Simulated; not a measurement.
# Dielectric response of CdS (10-10) films

Wanted: ε of wurtzite CdS (10-10) by finite fields on slabs, and the band edges against the vacuum where run.

Calculated with an electronic-structure code; plane-wave DFT, PBE, built-in PAW (set soft_1); PAW set soft_1, in the first sound run; inputs show where later runs differ.

**1. Set-up**

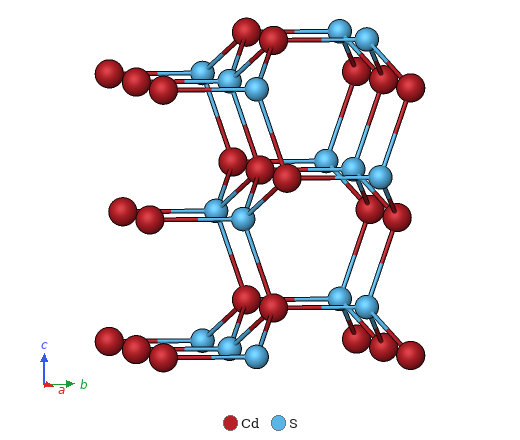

The cell as given, from the side, with the c axis up (cadmium red, sulfur blue). 2×1×1 cells are drawn. Some periodic images of atoms are drawn too.

The cell holds 12 atoms: 6 Cd and 6 S. Cell: a = 4.140 Å, b = 6.720 Å, c = 26.366 Å, α = 90.0°, β = 90.0°, γ = 90.0°. It derives from CdS (wurtzite CdS). Vacuum lies along c.

**2. Relaxing the film, 12 atoms, units 3**

The structure is relaxed first, because levels and dipoles at a surface follow the positions of the outer atoms.

Contents of input.yaml:

```yaml
crystal:
  lattice:
    - [4.14, 0.0, 0.0]
    - [0.0, 6.72, 0.0]
    - [0.0, 0.0, 26.3658054006]
  atoms:
    - { symbol: Cd, position: [0.0, 0.0, 0.3413512261] }
    - { symbol: S, position: [0.0, 0.377, 0.3413512261] }
    - { symbol: Cd, position: [0.5, 0.5, 0.3866794472] }
    - { symbol: S, position: [0.5, 0.877, 0.3866794472] }
    - { symbol: Cd, position: [0.5, 0.0, 0.4773358894] }
    - { symbol: S, position: [0.5, 0.377, 0.4773358894] }
    - { symbol: Cd, position: [0.0, 0.5, 0.5226641106] }
    - { symbol: S, position: [0.0, 0.877, 0.5226641106] }
    - { symbol: Cd, position: [0.0, 0.0, 0.6133205528] }
    - { symbol: S, position: [0.0, 0.377, 0.6133205528] }
    - { symbol: Cd, position: [0.5, 0.5, 0.6586487739] }
    - { symbol: S, position: [0.5, 0.877, 0.6586487739] }
kpoints:
  mp_grid: { grid: [6, 4, 1] }
hamiltonian:
  xc: pbe
  pseudopotentials: { kind: paw, paw: { folder: soft_1 } }
scf:
  occupations: { method: fixed }
  convergence: { dr2_threshold: 1.0e-09 }
efield:
  axis: 3
  dipole_correction: true
  ramp_position: 0.97
  ramp_width: 0.06
relax:
  f_tol: 0.003
  max_steps: 100
output:
  write_potential: true
  write_density: true
  volumetric_format: npy
```

Launch:

```console
> dft run input.yaml --threads 4 --pin off --max-ram 8192MiB --backend cpu --events-out ev --progress --plain --runs-dir out
```

Numbers of over 12 decimals in the logs are rounded to 6 here.

The log of the run:

```text
Engine: dft, aarch64-unknown-linux-gnu
Pseudopotentials: kind: paw
Pseudopotential: Cd, paw, valence charge 20, recommended cutoff 420 eV (normal), soft_1/Cd.paw
Pseudopotential: S, paw, valence charge 6, recommended cutoff 420 eV (normal), soft_1/S.paw
Functional definition: PBE
  parameter kappa = 0.804
  parameter beta = 0.066725
  exchange = pbe_x(kappa = kappa, mu = beta*pi^2/3)
  correlation = pbe_c(beta = beta)
Crystal: 12 atoms, lattice volume = 733.518 Å³
Basis set: ecut = 420 eV, 14327 PW (Γ), exchange–correlation on 60×90×360 points (8 copies of the dense FFT grid, shifted against one another)
Bands: 94, of which v1, the nominal top of the filled ones, is band 78 counted from 1 (77 counted from 0)
Symmetry: 2 space group operations
k-points: 12 of 24 (time reversal used)
Non-local potential: Cd, projectors of the file, l = 0: 3, l = 1: 2, l = 2: 2, l = 3: 1
Non-local potential: S, projectors of the file, l = 0: 2, l = 1: 2, l = 2: 1
PAW form: soft (Blöchl's): semilocal exchange-correlation on the pseudo side does not see the compensation charge
PAW one-centre angular grid: Cd, 590 points (default); XC on 64 Gauss nodes
PAW one-centre angular grid: S, 110 points (default); XC on 64 Gauss nodes
Initial density: superposition of atomic densities (neutral atoms: chi_scale 0, normalization atom)
Initial wavefunctions: pseudopotential atomic-orbital guess
Functional: x = pbe(κ = 0.804, μ = 0.219515), c = pbe(β = 0.066725)
SCF iter   1: F=—  HF=-54949.724282 eV  |F-HF|=—  |Δ(HF+E_count)|=         —  Δρ=2.80e-2  dr2=1.37e1  ethr=3.10e-3  p=0.000 e·Å  D=8.01e-15 V/Å  ΔV_dip=-0.00 eV  dr2_dipole=2.52e-8  V_vac-E_F(+/−)=6.72/6.72 eV  ⟨swp⟩=5.7  Hψ=3971  notcnv=0  defer=167
efield: sawtooth ramp at fractional position 0.9700 (set: `efield.ramp_position`, or a place that a band, a saddle search or an elastic batch's reference lends), width 0.0600; the density the first Hamiltonian is built on has a dipole p = 0.000 e·Å; the dipole correction subtracts the counter field D = 8.01e-15 V/Å, which shifts the + side's vacuum level by -0.00 eV against the − side's; the planar-averaged density in the ramp window peaks in size at 4.2e-6 e/Å³
preconditioner: auto → Resta (q_TF=auto, 2.108 Å⁻¹)  ε∞=2.7  [insulator: Δε(μ)=1.960 eV  Ē_g=10.826 eV  n_scr=126 (ndim 8)  ℏωp=14.2 eV  f_vac=0.567  ε∞_Penn≈2.7  vacuum switching on, ρ_ref=8.5e-3 e/Å³]
SCF iter   2: F=—  HF=-54945.578064 eV  |F-HF|=—  |Δ(HF+E_count)|=    4.15e0  Δρ=1.08e-2  dr2=8.67e-1  ethr=3.10e-3  p=0.000 e·Å  D=2.25e-5 V/Å  ΔV_dip=-0.00 eV  dr2_dipole=4.28e-8  V_vac-E_F(+/−)=5.44/5.44 eV  ⟨swp⟩=3.0  Hψ=1980  notcnv=0  defer=168
density mixer auto → msr1: gapped (density of states about μ 0.10 of a free-electron gas's, 126 screened modes)
SCF iter   3: F=—  HF=-54945.396226 eV  |F-HF|=—  |Δ(HF+E_count)|=   1.82e-1  Δρ=4.54e-3  dr2=1.35e-1  ethr=5.56e-4  p=-0.000 e·Å  D=-1.40e-5 V/Å  ΔV_dip=0.00 eV  dr2_dipole=1.98e-8  V_vac-E_F(+/−)=5.18/5.18 eV  ⟨swp⟩=3.8  Hψ=2155  notcnv=0  defer=168
SCF iter   4: F=—  HF=-54945.395338 eV  |F-HF|=—  |Δ(HF+E_count)|=   8.88e-4  Δρ=1.53e-3  dr2=1.32e-2  ethr=8.66e-5  p=0.000 e·Å  D=2.49e-5 V/Å  ΔV_dip=-0.00 eV  dr2_dipole=5.93e-8  V_vac-E_F(+/−)=5.14/5.14 eV  ⟨swp⟩=2.7  Hψ=1633  notcnv=0  defer=168
SCF iter   5: F=—  HF=-54945.395326 eV  |F-HF|=—  |Δ(HF+E_count)|=   1.24e-5  Δρ=2.59e-4  dr2=5.58e-4  ethr=8.48e-6  p=-0.000 e·Å  D=-1.15e-5 V/Å  ΔV_dip=0.00 eV  dr2_dipole=1.28e-8  V_vac-E_F(+/−)=5.10/5.10 eV  ⟨swp⟩=2.1  Hψ=2098  notcnv=0  defer=168
SCF iter   6: F=—  HF=-54945.395970 eV  |F-HF|=—  |Δ(HF+E_count)|=   6.44e-4  Δρ=8.17e-5  dr2=1.47e-4  ethr=3.58e-7  p=0.000 e·Å  D=2.45e-5 V/Å  ΔV_dip=-0.00 eV  dr2_dipole=5.79e-8  V_vac-E_F(+/−)=5.10/5.10 eV  ⟨swp⟩=2.0  Hψ=1666  notcnv=0  defer=168
SCF iter   7: F=—  HF=-54945.395998 eV  |F-HF|=—  |Δ(HF+E_count)|=   2.79e-5  Δρ=3.49e-5  dr2=2.02e-5  ethr=9.41e-8  p=-0.000 e·Å  D=-1.56e-5 V/Å  ΔV_dip=0.00 eV  dr2_dipole=2.34e-8  V_vac-E_F(+/−)=5.09/5.09 eV  ⟨swp⟩=2.2  Hψ=1593  notcnv=0  defer=168
SCF iter   8: F=—  HF=-54945.395934 eV  |F-HF|=—  |Δ(HF+E_count)|=   6.38e-5  Δρ=1.18e-5  dr2=1.47e-6  ethr=1.29e-8  p=0.000 e·Å  D=6.68e-6 V/Å  ΔV_dip=-0.00 eV  dr2_dipole=3.99e-9  V_vac-E_F(+/−)=5.09/5.09 eV  ⟨swp⟩=2.0  Hψ=1639  notcnv=0  defer=168
SCF iter   9: F=—  HF=-54945.395994 eV  |F-HF|=—  |Δ(HF+E_count)|=   5.97e-5  Δρ=3.10e-6  dr2=1.35e-7  ethr=9.44e-10  p=-0.000 e·Å  D=-7.24e-6 V/Å  ΔV_dip=0.00 eV  dr2_dipole=4.93e-9  V_vac-E_F(+/−)=5.09/5.09 eV  ⟨swp⟩=2.0  Hψ=1696  notcnv=0  defer=158
SCF iter  10: F=—  HF=-54945.395994 eV  |F-HF|=—  |Δ(HF+E_count)|=   9.06e-8  Δρ=1.14e-6  dr2=1.83e-8  ethr=8.67e-11  p=0.000 e·Å  D=6.14e-6 V/Å  ΔV_dip=-0.00 eV  dr2_dipole=3.58e-9  V_vac-E_F(+/−)=5.09/5.09 eV  ⟨swp⟩=2.0  Hψ=1670  notcnv=0  defer=158
SCF iter  11: F=—  HF=-54945.395994 eV  |F-HF|=—  |Δ(HF+E_count)|=   8.45e-9  Δρ=4.47e-7  dr2=3.97e-9  ethr=1.17e-11  p=-0.000 e·Å  D=-3.65e-6 V/Å  ΔV_dip=0.00 eV  dr2_dipole=1.27e-9  V_vac-E_F(+/−)=5.09/5.09 eV  ⟨swp⟩=2.1  Hψ=1666  notcnv=0  defer=158
SCF iter  12: F=-54945.395994 eV  HF=-54945.395994 eV  |F-HF|=9.46e-11  |Δ(HF+E_count)|=   1.80e-9  Δρ=2.00e-7  dr2=6.26e-10  ethr=1.00e-12  p=0.000 e·Å  D=7.45e-7 V/Å  ΔV_dip=-0.00 eV  dr2_dipole=5.55e-11  V_vac-E_F(+/−)=5.09/5.09 eV  ⟨swp⟩=9.2  Hψ=6295  notcnv=0
SCF 1 converged in 12 iterations: F = -54945.395994 eV  dr2 = 6.26e-10
  greatest PAW one-centre occupation: 1.000 electrons in one spin orbital (limit 2), on the Cd atom at site 2 (counted from 0), in its partial waves of l = 0
relax step   1: F+E_penalty+E_count = -54945.39599407 eV  Δ(F+E_penalty+E_count) = +0.000e0 eV  max|allowed force component| = 8.411e-1 eV/Å  Δτ_max = 0.0000 Å  (12 SCF iters, accepted)
Initial density: handed on by an earlier stage of this run
Initial wavefunctions: those handed on with the density
iter 1 solved again at ethr=1.53e-4 eV; its pass at ethr=3.10e-3 eV (dr2=2.38e-1 eV) is discarded
SCF iter   1: F=—  HF=-54946.020765 eV  |F-HF|=—  |Δ(HF+E_count)|=         —  Δρ=3.97e-3  dr2=2.35e-1  ethr=1.53e-4  p=0.000 e·Å  D=7.45e-7 V/Å  ΔV_dip=-0.00 eV  dr2_dipole=7.40e-11  V_vac-E_F(+/−)=5.09/5.09 eV  ⟨swp⟩=1.9  Hψ=4132  notcnv=0  defer=168
[...]
relax step   5: F+E_penalty+E_count = -54946.24178749 eV  Δ(F+E_penalty+E_count) = -8.729e-3 eV  max|allowed force component| = 9.929e-2 eV/Å  Δτ_max = 0.1003 Å  (10 SCF iters, accepted)
[...]
relax step   6: F+E_penalty+E_count = -54946.24488820 eV  Δ(F+E_penalty+E_count) = -3.101e-3 eV  max|allowed force component| = 2.343e-2 eV/Å  Δτ_max = 0.0247 Å  (8 SCF iters, accepted)
SCF iter   1: F=—  HF=-54946.244955 eV  |F-HF|=—  |Δ(HF+E_count)|=         —  Δρ=5.77e-5  dr2=1.10e-4  ethr=3.30e-7  p=0.000 e·Å  D=4.05e-8 V/Å  ΔV_dip=-0.00 eV  dr2_dipole=9.52e-13  V_vac-E_F(+/−)=5.92/5.92 eV  ⟨swp⟩=2.8  Hψ=2079  notcnv=0  defer=168
efield: sawtooth ramp at fractional position 0.9700 (set: `efield.ramp_position`, or a place that a band, a saddle search or an elastic batch's reference lends), width 0.0600; the density the first Hamiltonian is built on has a dipole p = 0.000 e·Å; the dipole correction subtracts the counter field D = 4.05e-8 V/Å, which shifts the + side's vacuum level by -0.00 eV against the − side's; the planar-averaged density in the ramp window peaks in size at 1.1e-6 e/Å³
preconditioner: auto → Resta (q_TF=auto, 2.108 Å⁻¹)  ε∞=2.7  [insulator: Δε(μ)=1.447 eV  Ē_g=11.014 eV  n_scr=126 (ndim 8)  ℏωp=14.2 eV  f_vac=0.579  ε∞_Penn≈2.7  vacuum switching on, ρ_ref=8.8e-3 e/Å³]
SCF iter   2: F=—  HF=-54946.244992 eV  |F-HF|=—  |Δ(HF+E_count)|=   3.76e-5  Δρ=3.61e-5  dr2=1.02e-5  ethr=7.08e-8  p=-0.000 e·Å  D=-3.08e-8 V/Å  ΔV_dip=0.00 eV  dr2_dipole=2.92e-13  V_vac-E_F(+/−)=5.91/5.91 eV  ⟨swp⟩=2.0  Hψ=1410  notcnv=0  defer=167  κ⁻¹=1.0e0(r=1)
density mixer auto → broyden: gapped, where msr1 would fit the directions that read negative (density of states about μ 0.04 of a free-electron gas's, 126 screened modes)
SCF iter   3: F=—  HF=-54946.245023 eV  |F-HF|=—  |Δ(HF+E_count)|=   3.03e-5  Δρ=1.77e-5  dr2=2.63e-6  ethr=6.54e-9  p=0.000 e·Å  D=4.85e-8 V/Å  ΔV_dip=-0.00 eV  dr2_dipole=1.30e-13  V_vac-E_F(+/−)=5.91/5.91 eV  ⟨swp⟩=2.0  Hψ=1626  notcnv=0  defer=102  κ⁻¹=3.2e-2(r=2)
SCF iter   4: F=—  HF=-54946.245022 eV  |F-HF|=—  |Δ(HF+E_count)|=   1.94e-7  Δρ=5.15e-6  dr2=1.80e-7  ethr=1.68e-9  p=-0.000 e·Å  D=-5.79e-9 V/Å  ΔV_dip=0.00 eV  dr2_dipole=2.80e-15  V_vac-E_F(+/−)=5.91/5.91 eV  ⟨swp⟩=2.0  Hψ=1626  notcnv=0  defer=102  κ⁻¹=3.6e-3(r=3)
SCF iter   5: F=—  HF=-54946.245022 eV  |F-HF|=—  |Δ(HF+E_count)|=   7.42e-8  Δρ=1.89e-6  dr2=2.50e-8  ethr=1.15e-10  p=-0.000 e·Å  D=-1.77e-8 V/Å  ΔV_dip=0.00 eV  dr2_dipole=2.59e-16  V_vac-E_F(+/−)=5.91/5.91 eV  ⟨swp⟩=2.0  Hψ=1656  notcnv=0  defer=102  κ⁻¹=2.6e-4(r=4)
SCF iter   6: F=—  HF=-54946.245022 eV  |F-HF|=—  |Δ(HF+E_count)|=   2.16e-8  Δρ=5.21e-7  dr2=1.50e-9  ethr=1.60e-11  p=-0.000 e·Å  D=-1.83e-8 V/Å  ΔV_dip=0.00 eV  dr2_dipole=4.76e-15  V_vac-E_F(+/−)=5.91/5.91 eV  ⟨swp⟩=2.0  Hψ=1564  notcnv=0  defer=102  κ⁻¹=1.5e-5(r=5)
SCF iter   7: F=-54946.245022 eV  HF=-54946.245022 eV  |F-HF|=2.47e-10  |Δ(HF+E_count)|=   2.34e-9  Δρ=1.61e-7  dr2=1.35e-10  ethr=1.00e-12  p=-0.000 e·Å  D=-3.78e-9 V/Å  ΔV_dip=0.00 eV  dr2_dipole=4.20e-15  V_vac-E_F(+/−)=5.91/5.91 eV  ⟨swp⟩=8.0  Hψ=6129  notcnv=0
SCF 7 converged in 7 iterations: F = -54946.245022 eV  dr2 = 1.35e-10
relax step   7: F+E_penalty+E_count = -54946.24502241 eV  Δ(F+E_penalty+E_count) = -1.342e-4 eV  max|allowed force component| = 1.624e-3 eV/Å  Δτ_max = 0.0027 Å  (7 SCF iters, accepted)
NSCF: frozen V_eff on 12 k-points
the band table was solved once a step of the walk had ended and its energy, with any forces and stress, was formed, with the checks that follow a solve (6702 applications of the Hamiltonian). They found nothing against the state; the energy, forces and stress were not computed again (output.eigenvalues in the input reference)
WARN: The output density's exchange-correlation potential varies sharply where the density is thin. Do not read a vacuum level from v_tot or v_xc, or from such a field of the output density. On a cell that repeats whose density bears no net charge and no dipole along the vacuum's axis use v_es (v_loc + v_h of the components); under efield.dipole_correction with no amplitude use v_es + v_field, which holds any externa [...]
SCF converged after 7 iterations
Stability not checked: this state was not tested for a lower state beside it, because the mixer in use, unlike msr1, does not test its closes by its own steps (another_mixer; see scf.mixing.algorithm and scf.lower_state_search)
Free energy (F): -54946.245022 eV
Harris-Foulkes:  -54946.245022 eV  (|F-HF|=2.47e-10)
Internal energy: -54946.245022 eV  (E = F + TS)
E sigma→0 (E₀):  -54946.245022 eV
Fermi energy:    -0.671639 eV
Dipole field:    D = -0.000000 V/Å  (p = -0.000000 e·Å, saw-weighted, corrected)
Work function:   Φ+ = 5.9116 eV   Φ− = 5.9116 eV
Levels:          The Fermi level and band energies are counted from a zero that moves with the ramp; work functions are not
--- Per-component energies (eV) ---
  E_band       = -4225.271291
  E_kinetic    = 3271.279438
  E_local      = -153649.606662  (includes V_loc(G=0)·N_el)
  E_nonlocal   = 927.065317
  E_hartree    = 75147.274837
  E_xc         = -1470.823540
  E_vxc        = -1669.650105  (∫ρ·V_xc dr)
  E_paw        = -28245.450960  (= ΣΔE_a)
  E_vpaw       = -3398.910477  (= ΣTr[D̂ρ^β])
  E_aug_tail   = 0.002046  (compensation charges beyond the density's cutoff)
  E_efield     = 0.000000  (sawtooth field / dipole correction)
  E_vefield    = -0.000000  (∫n·V_field dr)
  E_ewald      = 49074.014501
  E_smearing   = -0.000000  (= −TS)
  E_closure    = 0.000000  (closes the sum)
  Σ components = -54946.245022   (vs F -54946.245022, Δ=0.00e0)
--- Forces (eV/Å), atoms counted from 1 ---
  atom   1  Cd     0.00000000    -0.00132183     0.00142547
  atom   2  S      0.00000000     0.00095110    -0.00059745
  atom   3  Cd     0.00000000     0.00040146     0.00018543
  atom   4  S      0.00000000    -0.00039104    -0.00122494
  atom   5  Cd     0.00000000    -0.00126371    -0.00000449
  atom   6  S      0.00000000     0.00162384    -0.00008601
  atom   7  Cd     0.00000000    -0.00126383     0.00000457
  atom   8  S      0.00000000     0.00162396     0.00008583
  atom   9  Cd     0.00000000     0.00040137    -0.00018507
  atom  10  S      0.00000000    -0.00039118     0.00122473
  atom  11  Cd     0.00000000    -0.00132165    -0.00142531
  atom  12  S      0.00000000     0.00095118     0.00059729
  max |Σ_I F_I| component: 3.39e-7 eV/Å
--- Band table (eV; the first three rows and the last of 12) ---
  k-point 0: bands = [... 74 lower, -1.1392, -0.9587, -0.8063, -0.6716, 0.7768, 1.5731, 2.3535, 2.5476, ... 12 higher]
  k-point 1: bands = [... 74 lower, -1.1485, -1.0942, -0.9449, -0.7993, 1.3937, 1.8321, 2.3945, 2.4300, ... 12 higher]
  k-point 2: bands = [... 74 lower, -1.1552, -1.1552, -1.0408, -1.0408, 2.1281, 2.1281, 2.4329, 2.4329, ... 12 higher]
  k-point 11: bands = [... 74 lower, -1.8722, -1.8722, -1.6834, -1.6834, 2.7428, 2.7428, 2.9893, 2.9893, ... 12 higher]
--- Relaxed structure (7 steps of the walk, 7 accepted, 0 SCFs on fresh bases) ---
  F+E_penalty+E_count = -54946.24502241 eV   max|allowed force component| = 1.624e-3 eV/Å
  atoms:
    - { symbol: Cd, position: [0.0, 0.045032, 0.359236] }
    - { symbol: S, position: [0.0, 0.383120, 0.326896] }
    - { symbol: Cd, position: [0.5, 0.483322, 0.375499] }
    - { symbol: S, position: [0.5, 0.866597, 0.388286] }
    - { symbol: Cd, position: [0.5, -0.013323, 0.482198] }
    - { symbol: S, position: [0.5, 0.366252, 0.470985] }
    - { symbol: Cd, position: [0.0, 0.486677, 0.517802] }
    - { symbol: S, position: [0.0, 0.866252, 0.529015] }
    - { symbol: Cd, position: [0.0, -0.016678, 0.624501] }
    - { symbol: S, position: [0.0, 0.366597, 0.611714] }
    - { symbol: Cd, position: [0.5, 0.545032, 0.640764] }
    - { symbol: S, position: [0.5, 0.883120, 0.673104] }
```

It took 1.8 min on 4 threads of Arm Neoverse V2, shared host; peak memory 1.8 GiB; 7 min of CPU time.

Step by step:

| step | energy less that of the first step (eV) | largest force component (eV/Å) |
| --- | --- | --- |
| 1 | 0.0000 | 0.8411 |
| 2 | -0.5744 | 0.4236 |
| 3 | -0.7824 | 0.1505 |
| 4 | -0.8371 | 0.0859 |
| 5 | -0.8458 | 0.0993 |
| 6 | -0.8489 | 0.0234 |
| 7 | -0.8490 | 0.0016 |

The run keeps the 2 symmetry operations that it works with, so distortions that break them were not tested.

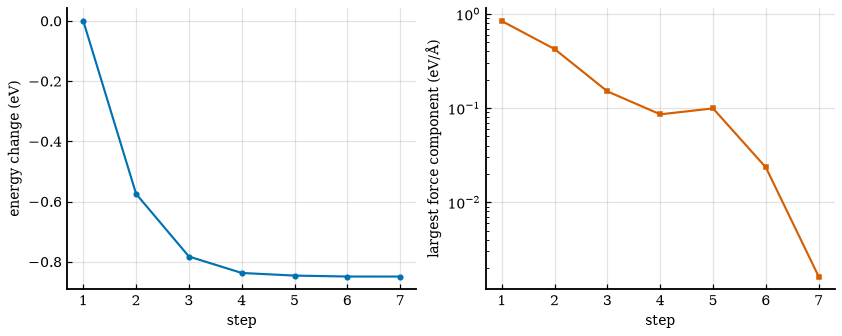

Energy and largest force along the relaxation.

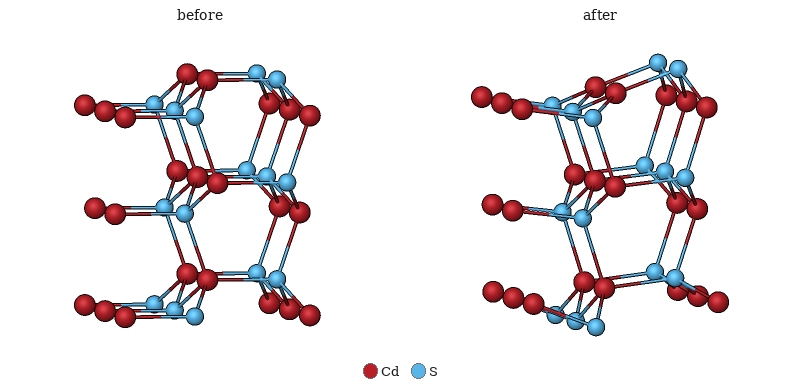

The structure before and after the relaxation, drawn at the same scale.

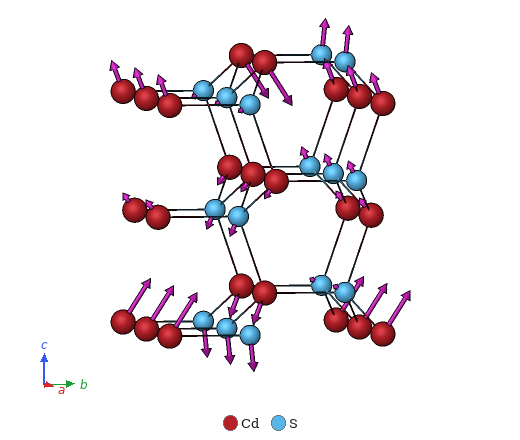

Displacements in the relaxation, exaggerated; the longest in the cell stands for 0.56 Å. 2×1×1 cells are drawn. Some periodic images of atoms are drawn too.

The atoms that moved most (Å):

| atom | dx | dy | dz | length |
| --- | --- | --- | --- | --- |
| Cd11 | 0.000 | 0.303 | -0.472 | 0.560 |
| Cd1 | 0.000 | 0.303 | 0.472 | 0.560 |
| S2 | 0.000 | 0.041 | -0.381 | 0.383 |
| S12 | 0.000 | 0.041 | 0.381 | 0.383 |
| Cd3 | 0.000 | -0.112 | -0.295 | 0.315 |
| Cd9 | 0.000 | -0.112 | 0.295 | 0.315 |
| S8 | 0.000 | -0.072 | 0.167 | 0.182 |
| S6 | 0.000 | -0.072 | -0.167 | 0.182 |

This step gave:

* gap on the k-mesh: 1.448 eV
* dipole along the normal: -2.00e-7 e·Å
* ionisation energy, upper face: 5.912 eV
* electron affinity, upper face: 4.463 eV

Running mean over 3.585 Å of the planar mean; the ramp of the sawtooth is left out. Table of electron's electrostatic potential energy less the highest filled level by z:

| z (Å) | electron's electrostatic potential energy less the highest filled level (eV) |
| --- | --- |
| 4 | 5.91 |
| 5 | 5.90 |
| 6 | 5.77 |
| 7 | 4.43 |
| 8 | 1.65 |
| 9 | -1.05 |
| 10 | -1.47 |
| 11 | -1.73 |
| 12 | -1.43 |
| 13 | -1.54 |
| 14 | -1.40 |
| 15 | -1.72 |
| 16 | -1.55 |
| 17 | -1.38 |
| 18 | 0.443 |
| 19 | 3.54 |
| 20 | 5.49 |
| 21 | 5.89 |
| 22 | 5.91 |
| 23 | 5.91 |

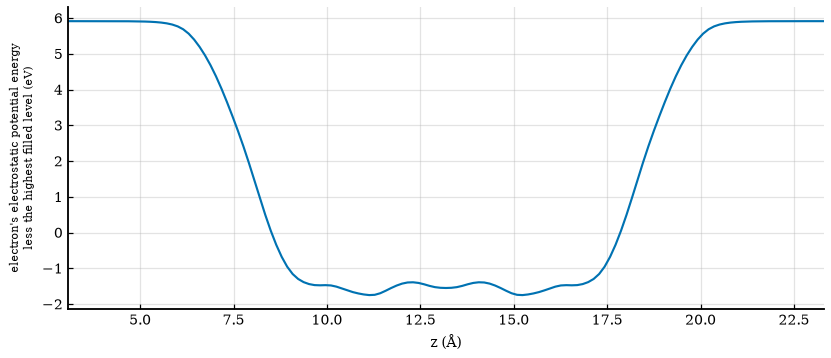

Electron's electrostatic potential energy less the highest filled level, plotted against z.

The relaxation took 7 steps and lowered the energy by 0.85 eV; the largest force on the free atoms ends at 0.0016 eV/Å.

The gap is 1.45 eV, with the valence edge 5.91 eV and the conduction edge 4.46 eV under the upper vacuum level.

(Continued in part 2 of 5.)

[Logs are printed without paths, hosts, clocks, repeated set-up lines and the standing remarks that a program may print on its own settings, such as how far it seeks lower states.]

[Hosts, paths, dates, database ids (printed as entryN), source tags and the programs' standing remarks are cut or masked in the printed files.]

[Maps of the electrostatic potential energy from the program leave out the sawtooth potential of an applied field or a dipole correction, so their vacuum need not be flat; planar profiles and work functions include it.]
